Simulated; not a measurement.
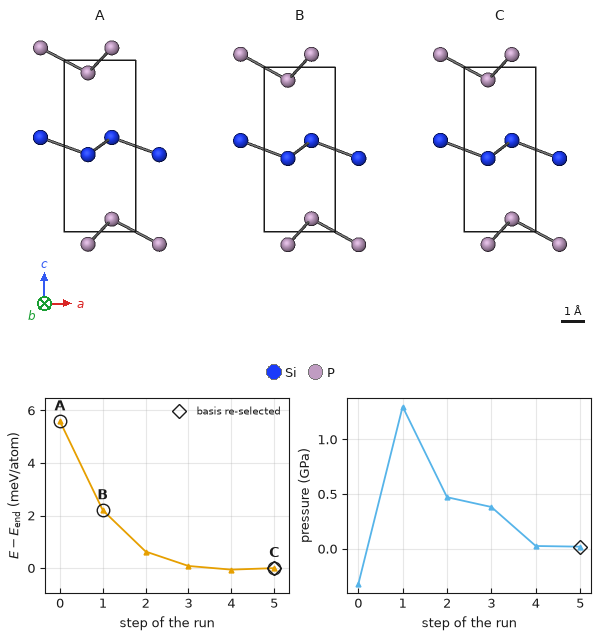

Frames of a relaxation of solid SiP (a generated structure, set up in P-3m1), marked on the history of the run. Style: ball-and-stick. Shown: the cell of the calculation, along the b axis.

Level of theory: DFT PBE+D3(BJ), scalar-relativistic, plane waves, PAW. (plane-wave cutoff 420 eV; k-point mesh 12 × 12 × 6; occupations gaussian; smearing width 0.1 eV; no spin polarisation; cell and atoms relaxed; force threshold 0.01 eV/Å; at most 80 steps)

Question: Describe the path.

Answer: Over 4 accepted moves (5 points after the start) the energy falls by 5.6 meV per atom. The largest force component goes from 0.25 to 0.0089 eV/Å. Pressure: −0.33 GPa at the start and 0.02 GPa at the end. The SCF was repeated once at an unchanged geometry on a basis and grid sized afresh for the cell, which shifted the energy by 0.1 meV per atom at most. The largest moves relative to the cell, 0.036 Å, are those of Si atoms. By element the largest moves are Si 0.036 Å, P 0.029 Å. Cell: a = b 3.640 → 3.647 Å (+0.2 %), c 7.578 → 7.275 Å (−4.0 %). Volume −3.6 %. Among the contacts that change: Si–Si 2.235 → 2.253 Å, P–P 2.376 → 2.386 Å. The space group stays P-3m1 (No. 164). The run took 42 s on 1 thread of Intel(R) Xeon(R) Processor @ 2.70GHz (shared host), peak memory 0.45 GiB. Energy changes below include the shifts from bases selected anew. From step 0 to 1: P atoms move most (0.04 Å), volume −5.2 %, energy −3.4 meV per atom. From step 1 to 5: volume +1.7 %, energy −2.2 meV per atom.
